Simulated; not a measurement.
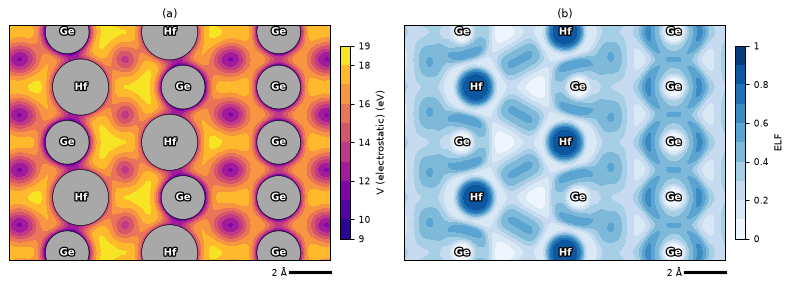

Figure 1: HfGe₂. (a) electrostatic potential (local pseudopotential plus Hartree) felt by an electron; (b) electron localisation function on the (101) plane of the conventional cell. Grey discs cover the atomic cores in the potential map.

Space group Cmcm; a generated structure, not necessarily the stable one; changed on purpose from its base cell (volume × 1.03, shape and atoms relaxed); computed pressure about −3 GPa in this cell.

Theory: DFT PBE, scalar-relativistic, plane waves, PAW.

Core electrons are frozen (PAW), and the valence fields are smoothed inside the atomic spheres.

### Describe what can be read from this map.

Atoms in the plane: Hf and Ge.
Hf–Ge (2.80 Å): the ELF peaks at about 0.60 in the valence shell of Ge, 1.2 Å from its nucleus, and is about 0.40 at the midpoint.
Ge–Ge (2.72 Å): the ELF reaches about 0.50 near the midpoint.
The features right at Hf lie inside the PAW spheres, where the map follows smoothed inner orbitals and isn't to be read closely.
Outside the cores the potential energy rises away from the atoms and is highest about 2.0 Å from the nearest atoms; its zero is arbitrary.

### Metal or insulator at this level of theory?

It is metallic or semimetallic at this level of theory: no gap opens.

The PBE fixed-volume relaxation behind this (6 atoms in its input) took 7 min of wall time on one thread of Intel Xeon at 2.5 GHz (Skylake/Cascade Lake), with a peak memory of 0.82 GiB. Command: `dft run input.yaml --threads 1 --pin off --max-ram 2560MiB --backend cpu --events-out ev --progress --plain --runs-dir out`. The host was shared with other jobs. The program was a development build.
